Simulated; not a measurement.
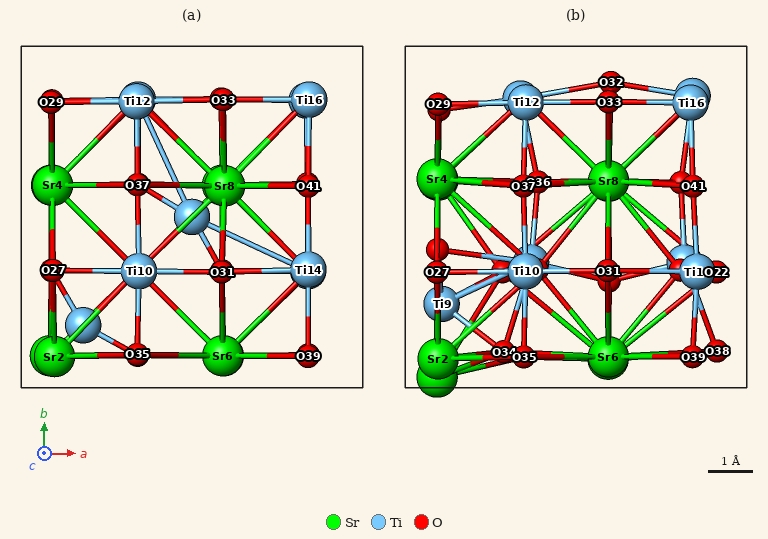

The structure of a defect cell of composition Sr$_{8}$Ti$_{9}$O$_{24}$ (cell charge +3) before (left) and after (right) a relaxation, at one scale.

The picture is a ball-and-stick view of the cell of the calculation (origin shifted), seen along the c axis.

Theory: DFT, PBEsol, PAW, plane waves.

Input
```yaml
crystal:
  lattice:
    - [7.782821, 0.000000, 0.000000]
    - [0.000000, 7.782821, 0.000000]
    - [0.000000, 0.000000, 7.782821]
  atoms:
    - { symbol: Sr, position: [0.994626, 0.000734, 0.001746] }
    - { symbol: Sr, position: [0.006613, 0.998285, 0.500506] }
    - { symbol: Sr, position: [0.998192, 0.500827, 0.002963] }
    - { symbol: Sr, position: [0.001006, 0.500180, 0.499094] }
    - { symbol: Sr, position: [0.501729, 0.000491, 0.997668] }
    - { symbol: Sr, position: [0.499975, 0.000693, 0.504622] }
    - { symbol: Sr, position: [0.499130, 0.500700, 0.000060] }
    - { symbol: Sr, position: [0.505293, 0.498630, 0.496533] }
    - { symbol: Ti, position: [0.090688, 0.090033, 0.249939], spin: 0.125 }
    - { symbol: Ti, position: [0.254270, 0.248461, 0.751128] }
    - { symbol: Ti, position: [0.251045, 0.751287, 0.250037] }
    - { symbol: Ti, position: [0.247372, 0.746332, 0.752120] }
    - { symbol: Ti, position: [0.750063, 0.248717, 0.248956] }
    - { symbol: Ti, position: [0.750856, 0.253233, 0.745803] }
    - { symbol: Ti, position: [0.745505, 0.748595, 0.253389] }
    - { symbol: Ti, position: [0.753054, 0.751532, 0.746973] }
    - { symbol: Ti, position: [0.409631, 0.407460, 0.253477], spin: 0.125 }
    - { symbol: O, position: [0.250256, 0.250313, 0.002124], spin: 0.125 }
    - { symbol: O, position: [0.250032, 0.251622, 0.500043], spin: 0.125 }
    - { symbol: O, position: [0.252411, 0.752157, 0.999541] }
    - { symbol: O, position: [0.244797, 0.751726, 0.497858] }
    - { symbol: O, position: [0.753168, 0.246756, 0.997303] }
    - { symbol: O, position: [0.750248, 0.247976, 0.496884] }
    - { symbol: O, position: [0.746479, 0.750070, 0.999466] }
    - { symbol: O, position: [0.749724, 0.750191, 0.498443] }
    - { symbol: O, position: [0.997715, 0.250768, 0.249282], spin: 0.125 }
    - { symbol: O, position: [0.002219, 0.250686, 0.752152] }
    - { symbol: O, position: [0.998822, 0.747778, 0.248466] }
    - { symbol: O, position: [0.996294, 0.743674, 0.748860] }
    - { symbol: O, position: [0.497406, 0.249703, 0.251266], spin: 0.125 }
    - { symbol: O, position: [0.496269, 0.246008, 0.747673] }
    - { symbol: O, position: [0.495403, 0.753322, 0.248553] }
    - { symbol: O, position: [0.500894, 0.751511, 0.751704] }
    - { symbol: O, position: [0.250134, 0.001935, 0.252824], spin: 0.125 }
    - { symbol: O, position: [0.248978, 0.004392, 0.752903] }
    - { symbol: O, position: [0.251584, 0.503027, 0.250752], spin: 0.125 }
    - { symbol: O, position: [0.249876, 0.501558, 0.753375] }
    - { symbol: O, position: [0.750540, 0.003169, 0.253751] }
    - { symbol: O, position: [0.749768, 0.998603, 0.745304] }
    - { symbol: O, position: [0.748156, 0.504441, 0.250783] }
    - { symbol: O, position: [0.750714, 0.497828, 0.752024] }
  symmetry: { detect: false }
kpoints:
  mp_grid: { grid: [1, 1, 1], shift: [0.25, 0.25, 0.25] }
hamiltonian:
  xc: pbesol
total_charge: 3
magnetization:
  spin_polarized: true
scf:
  occupations: { method: fermi_dirac, width: 0.01 }
relax:
  f_tol: 0.03
  max_steps: 80
  escape_saddle: false
  adjacent_minimum: "off"
output:
  forces: true
  eigenvalues: true
  populations: true
  charged_corrections: { epsilon: 300 }
```

Launched with:
```bash
dft run in.yaml --threads 7 --pin off --max-ram 13300MiB --runs-dir r --events-out ev --progress --plain
```

Describe what moved and what it gained.

Answer. The largest move is that of Ti17, 1.47 Å roughly along [−1 −1 0]. By element the largest moves are Ti 1.47 Å, Sr 0.71 Å, O 0.68 Å. The cell doesn't change. Among the contacts that change: Ti9–O22 3.501 → 1.992 Å, Sr1–O26 2.738 → 4.121 Å, Ti17–O26 3.430 → 2.170 Å, Ti17–O34 3.391 → 2.138 Å. New near contacts form, among them: Ti17–O18 (2.62 → 2.17 Å), Ti17–O19 (2.59 → 1.85 Å), Ti17–O26 (3.43 → 2.17 Å), Ti17–O34 (3.39 → 2.14 Å). Near contacts open, among them: Sr1–O26 (2.74 → 4.12 Å). Bond angles that change, for instance: O30–Ti17–O36 150.2° → 96.7°, Sr3–O26–Ti9 128.2° → 77.9°, Sr4–O26–Ti9 127.2° → 177.2°. After 19 geometry steps the energy has fallen by 30.263 eV per cell of the calculation. The largest force component goes from 25 to 0.014 eV/Å. The program noted that the starting moments weren't kept. Cost: 3.2 min on 7 threads of Arm Neoverse-V2, peak memory 1.5 GiB.

Limits of the set-up: the periodic images lie only 7.8 Å apart, so the values are limited by the cell's size; the cell is charged, on a uniform background, and energies carry no finite-size correction.
